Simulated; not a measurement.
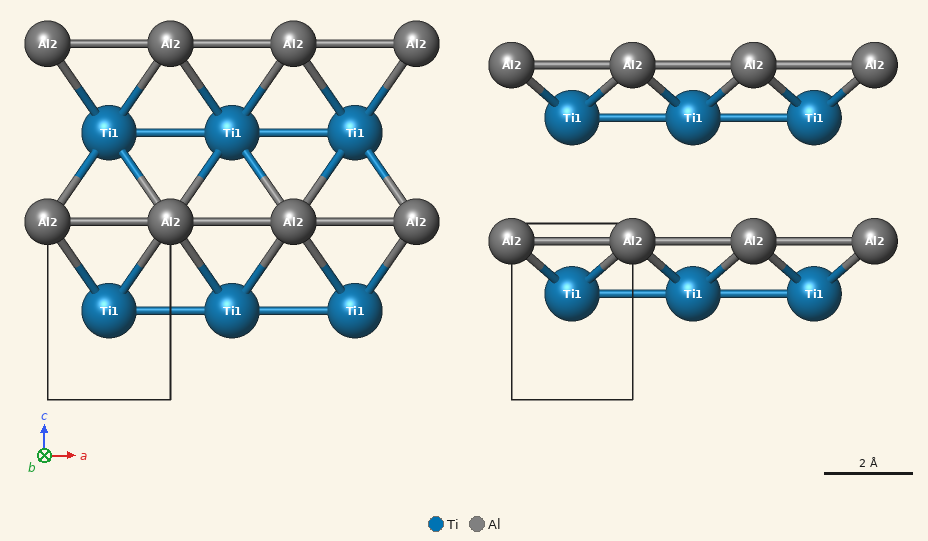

Two geometries of solid TiAl (a generated structure, set up in Pmm2) (coarse preliminary run), drawn at one scale. One is the start of a relaxation, the other its converged end. A ball-and-stick model of the cell of the calculation, repeated 3 × 1 × 2 with one cell outlined, seen along the b axis.

Theory: DFT PBE, scalar-relativistic, plane waves, PAW. Set-up: plane-wave cutoff 420 eV; k-point mesh 6 × 6 × 4; occupations gaussian; smearing width 0.1 eV; no spin polarisation; cell and atoms relaxed; force threshold 0.04 eV/Å; at most 70 steps.

**Which one is relaxed?**

The left one is the relaxed one. The largest moves relative to the cell, 0.41 Å, are those of Ti1 and Al2. Ti1 goes along −c. Largest moves by element: Ti 0.41 Å, Al 0.41 Å. Cell: a 2.776 → 2.821 Å (+1.6 %), b 2.862 → 2.820 Å (−1.5 %), c 4.042 → 4.083 Å (+1.0 %). Volume +1.1 %. Some distances before and after: Ti1–Al2 3.467 → 2.854 Å, Ti1–Al2 (another image) 2.330 → 2.854 Å, Ti1–Ti1 2.776 → 2.821 Å, Al2–Al2 2.776 → 2.821 Å. The space group (tolerance 0.01 Å) goes from Pmm2 (No. 25) to P4/mmm (No. 123). The energy falls by 2.377 eV per cell of the calculation in 4 accepted moves (5 points after the start). Largest force component: 6.2 eV/Å at the start, 0.0022 eV/Å at the end. The pressure goes from 31.33 to 0.09 GPa. The SCF was repeated once at an unchanged geometry on a basis and grid sized afresh for the cell, which shifted the energy by 0.1 meV per cell of the calculation at most.

Limits of the set-up: the k-point mesh may be coarse for a cell with partly filled bands.

Cost: the PBE cell relaxation behind this (2 atoms in its input) took 8.9 s on one thread of Intel Xeon Platinum 8488C (Sapphire Rapids), with a peak memory of 0.38 GiB. The command was `dft run input.yaml --threads 1 --pin off --max-ram 2560MiB --backend cpu --events-out ev --progress --plain --runs-dir out`. The host was shared, and the program was a development build.
